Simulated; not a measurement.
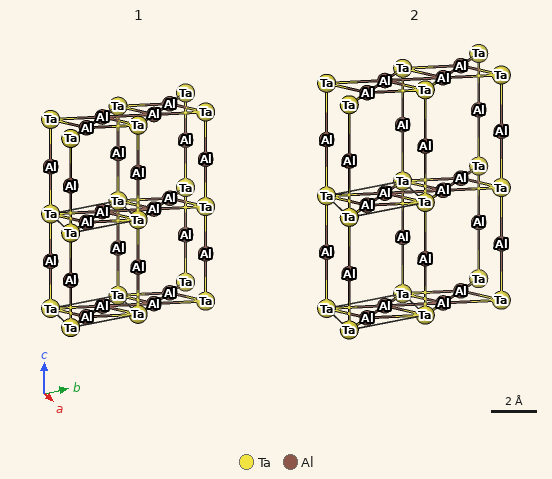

Two geometries of a crystal of TaAl₃ (a generated structure, set up in P6/mmm) (coarse preliminary run), drawn at one scale. One is the start of a relaxation, the other its converged end. Style: ball-and-stick. Shown: the cell of the calculation, repeated 1 × 2 × 2 with one cell outlined, slightly off an axis.

All numbers below come from an electronic-structure code, DFT PBE, scalar-relativistic, plane waves, PAW. (plane-wave cutoff 420 eV; k-point mesh 6 × 6 × 4; occupations gaussian; smearing width 0.1 eV; no spin polarisation; cell and atoms relaxed; force threshold 0.04 eV/Å; at most 70 steps)

Question: Which one is relaxed?

Answer: Structure 2 is the relaxed one. The atoms keep their places relative to the cell (all moves are under 0.005 Å). The volume changes by +51.3 %, with a = b 4.157 → 4.685 Å (+12.7 %), c 4.387 → 5.225 Å (+19.1 %). Some distances before and after: Al–Ta 2.194 → 2.613 Å, Al–Al 2.400 → 2.705 Å, Al–Ta 2.400 → 2.705 Å. The space group stays P6/mmm (No. 191). The energy falls by 1011 meV per atom in 6 accepted moves (8 points after the start). All forces vanish by symmetry, so only the cell relaxes. Pressure: 52.77 GPa at the start and 0.01 GPa at the end. The SCF was repeated twice at an unchanged geometry on a basis and grid sized afresh for the cell, which shifted the energy by 14.8 meV per atom at most. The run took 8.4 s on 1 thread of Intel(R) Xeon(R) 6975P-C (Granite Rapids) (shared host), peak memory 0.49 GiB.
